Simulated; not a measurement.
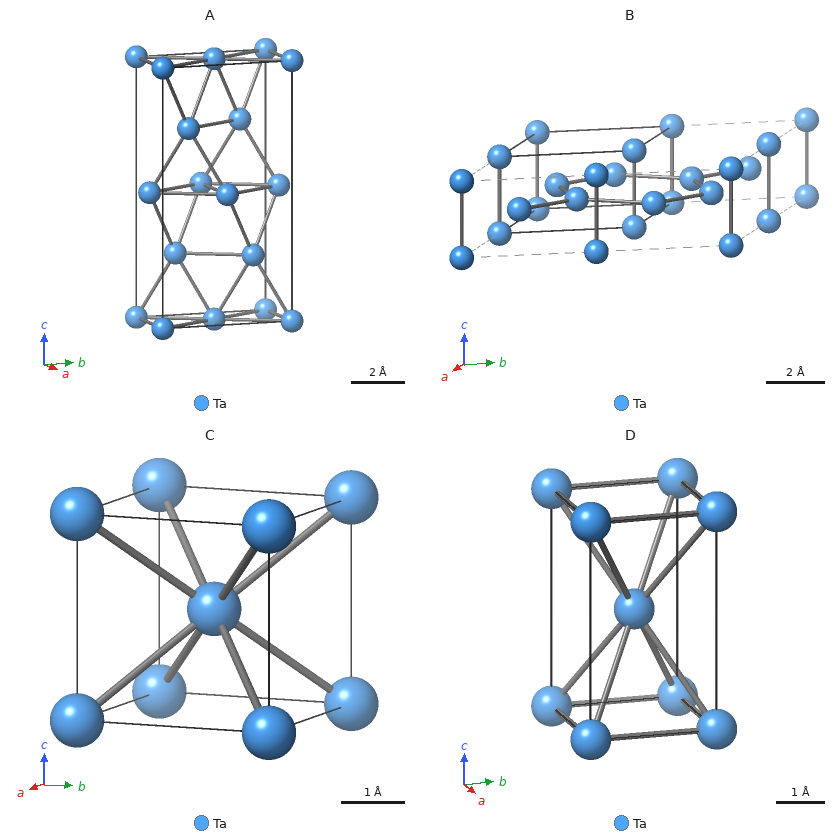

Four structures of Ta, each relaxed to rest (conventional cells in solid outline, small ones repeated, each panel with its own scale). Method: DFT PBE, scalar-relativistic, plane waves, PAW, without spin polarisation.

Question: What are the structures shown?

Answer: A: 8 atoms a cell on a face-centred orthorhombic lattice, Fddd; B: ω phase (AlB₂-like), P6/mmm; C: body-centred cubic (W type), Im-3m; D: 2 atoms a cell on a body-centred tetragonal lattice, I4/mmm.

Question: Which of these is lowest in energy, and how far above it do the others lie?

Answer: C, then A (+137 meV/atom), D (+173 meV/atom) and B (+235 meV/atom), energies at zero smearing.

Question: Collect the results in a table.

Answer:
| panel | structure | E − E(lowest) (meV/atom) | volume (Å³/atom) | gap (eV) |
| --- | --- | --- | --- | --- |
| C | Im-3m | 0 | 18.3 | metal |
| A | Fddd | 137 | 18.7 | metal |
| D | I4/mmm | 173 | 18.6 | metal |
| B | P6/mmm | 235 | 18.6 | metal |

Some of these may be structure types tried for this composition rather than known phases, and the most stable form need not be among them. Gaps are taken on the k-mesh, the band path or extra points of each run.

Wall-clock times: PBE single point, 1.1 s on 8 threads of Intel Xeon at 2.5 GHz (Skylake/Cascade Lake); PBE cell relaxation (3 runs), 69 s to 5.9 min each on one thread (processor not recorded). Each time covers all that its run computed. Some hosts were shared, and the program was a development build.
